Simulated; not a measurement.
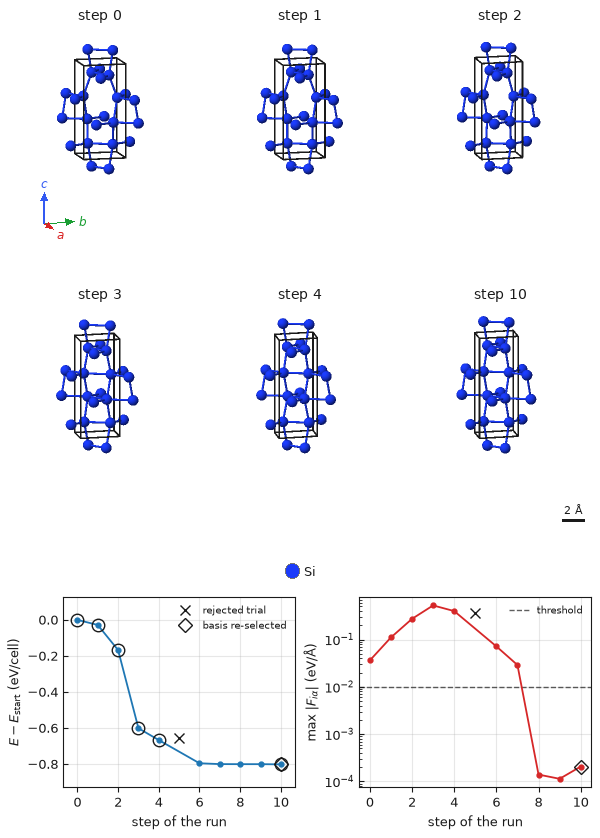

Frames of a relaxation of solid Si (a generated structure, set up in Ccce), marked on the history of the run. The picture is a ball-and-stick view of the cell of the calculation, seen slightly off an axis.

All numbers below come from DFT PBE, scalar-relativistic, plane waves, PAW.

The input:
```yaml
crystal:
  lattice:
    - [2.8251230853, -3.0164969636, 0.0]
    - [2.8251230853, 3.0164969636, 0.0]
    - [0.0, 0.0, 8.9637857201]
  atoms:
    - { symbol: Si, position: [0.2651330683, 0.1481244586, 0.6272608538] }
    - { symbol: Si, position: [0.3518755414, 0.2348669317, 0.1272608538] }
    - { symbol: Si, position: [0.7348669317, 0.8518755414, 0.6272608538] }
    - { symbol: Si, position: [0.7651330683, 0.6481244586, 0.8727391462] }
    - { symbol: Si, position: [0.6481244586, 0.7651330683, 0.1272608538] }
    - { symbol: Si, position: [0.2348669317, 0.3518755414, 0.8727391462] }
    - { symbol: Si, position: [0.8518755414, 0.7348669317, 0.3727391462] }
    - { symbol: Si, position: [0.1481244586, 0.2651330683, 0.3727391462] }
basis:
  ecutwfc: 420
kpoints:
  mp_grid: { grid: [10, 10, 4] }
hamiltonian:
  xc: pbe
scf:
  occupations: { method: gaussian, width: 0.1 }
output:
  forces: true
  stress: true
  eigenvalues: true
relax:
  adjacent_minimum: "off"
  f_tol: 0.01
  max_steps: 80
  cell: { stress_tol: 0.05 }
```

Run as
```bash
dft run input.yaml --threads 1 --pin off --max-ram 2560MiB --backend cpu --events-out ev --progress --plain --runs-dir out
```

Q: Describe the path.

A: The energy falls by 0.801 eV per cell of the calculation in 8 accepted moves (10 points after the start). Largest force component: 0.036 eV/Å at the start, 0.00021 eV/Å at the end. The pressure goes from 0.36 to 0.01 GPa. The line search rejected the trial step at point 5 of the run, counted from 0. The SCF was repeated once at an unchanged geometry on a basis and grid sized afresh for the cell, which shifted the energy by 1.1 meV per cell of the calculation at most. The largest moves relative to the cell, 0.21 Å, are those of 8 atoms (Si1, Si2, Si3, Si4 and others). Si6 goes roughly along [−1 −1 0]. The drawn cell changes as follows: a = b 4.133 → 3.911 Å (−5.4 %), c 8.964 → 9.534 Å (+6.4 %), γ 93.8° → 104.6°; the volume changes by −7.6 %. Some distances before and after: Si1–Si3 3.390 → 2.500 Å, Si1–Si6 2.362 → 2.491 Å, Si1–Si8 2.388 → 2.491 Å, Si1–Si3 (another image) 2.439 → 2.500 Å. New near contacts form: Si1–Si3 (3.39 → 2.50 Å), Si2–Si5 (3.39 → 2.50 Å), Si4–Si6 (3.39 → 2.50 Å), Si7–Si8 (3.39 → 2.50 Å). Among the angles between lasting bonds that change: Si5–Si2–Si5 118.8° → 106.9°, Si5–Si2–Si8 96.4° → 85.2°, Si6–Si2–Si8 143.3° → 146.2°. The space group (tolerance 0.01 Å) goes from Ccce (No. 68) to Fmmm (No. 69). The run took 9.2 min on 1 thread of Intel(R) Xeon(R) Processor @ 2.50GHz (Skylake/Cascade Lake), on a shared host, peak memory 0.58 GiB. Energy changes below include the shifts from bases selected anew. From step 0 to 1: Si atoms move most (0.02 Å), volume −0.6 %, energy −28.3 meV per cell of the calculation. From step 1 to 2: Si atoms move most (0.07 Å), volume −2.9 %, energy −0.139 eV per cell of the calculation. From step 2 to 3: Si atoms move most (0.11 Å), volume −3.9 %, energy −0.433 eV per cell of the calculation. From step 3 to 4: Si atoms move most (0.06 Å), volume −2.8 %, energy −65.6 meV per cell of the calculation. From step 4 to 10: Si atoms move most (0.04 Å), volume +2.5 %, energy −0.135 eV per cell of the calculation.

| step | E − E(0), meV/atom | largest force component, eV/Å | pressure, GPa | volume, Å³/atom | note |
| --- | --- | --- | --- | --- | --- |
| 0 | 0.00 | 0.0362 | 0.36 | 19.097 |  |
| 1 | -3.54 | 0.1106 | 0.20 | 18.987 |  |
| 2 | -20.96 | 0.2736 | -0.41 | 18.439 |  |
| 3 | -75.15 | 0.5263 | 0.64 | 17.723 |  |
| 4 | -83.35 | 0.3996 | 3.07 | 17.221 |  |
| 5 | -82.17 | 0.3634 | -1.95 | 17.827 | rejected |
| 6 | -99.42 | 0.0717 | 0.27 | 17.569 |  |
| 7 | -100.00 | 0.0290 | 0.21 | 17.604 |  |
| 8 | -100.04 | 0.0001 | 0.05 | 17.633 |  |
| 9 | -100.04 | 0.0001 | 0.00 | 17.643 |  |
| 10 | -100.18 | 0.0002 | 0.01 | 17.643 | same geometry, new basis |
